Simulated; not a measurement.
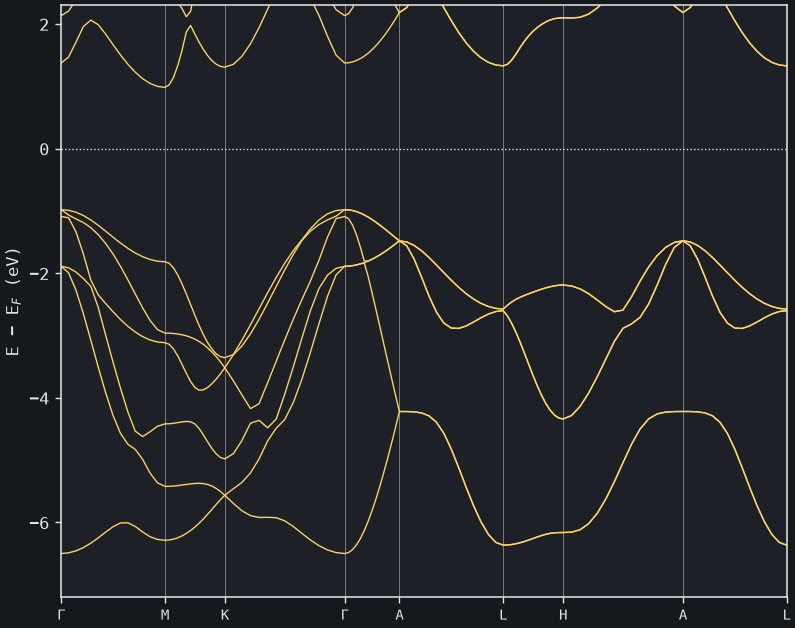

Band structure. Energies are counted from the Fermi level. The path runs straight from each named point to the next.

Question: Which Bravais lattice do the labels of the path belong to?

Answer: A hexagonal (primitive) lattice: the path Γ–M–K–Γ–A–L–H–A–L runs through the special points of its Brillouin zone.

The material is AlP, space group P6_3mc, 4 atoms in the cell; a = 3.89 Å, b = 3.89 Å, c = 6.38 Å, α = 90.00°, β = 90.00°, γ = 120.00°.

Method: DFT, PBE, PAW with the program's default frozen-core files, scalar-relativistic, no spin polarisation, 10×10×6 k mesh, 420 eV cutoff, Fermi-Dirac smearing of 0.03 eV.

Question: What does the band structure say about the gap?

Answer: A semiconductor. The gap along this path is 1.96 eV and indirect, from the valence-band top at Γ to the conduction-band bottom at M; the smallest direct gap is 2.35 eV, at Γ.

Question: What are the direct gaps at L, M and H?

Answer: The direct gaps are 3.90 eV at L, 2.80 eV at M and 4.29 eV at H.

The run behind this (4 atoms in its input) took 32 s of wall time on one thread (processor not recorded). Command: `dft run input.yaml --threads 1 --pin off --max-ram 3072MiB --backend cpu --events-out ev --progress --plain --runs-dir out`. The program was a development build.
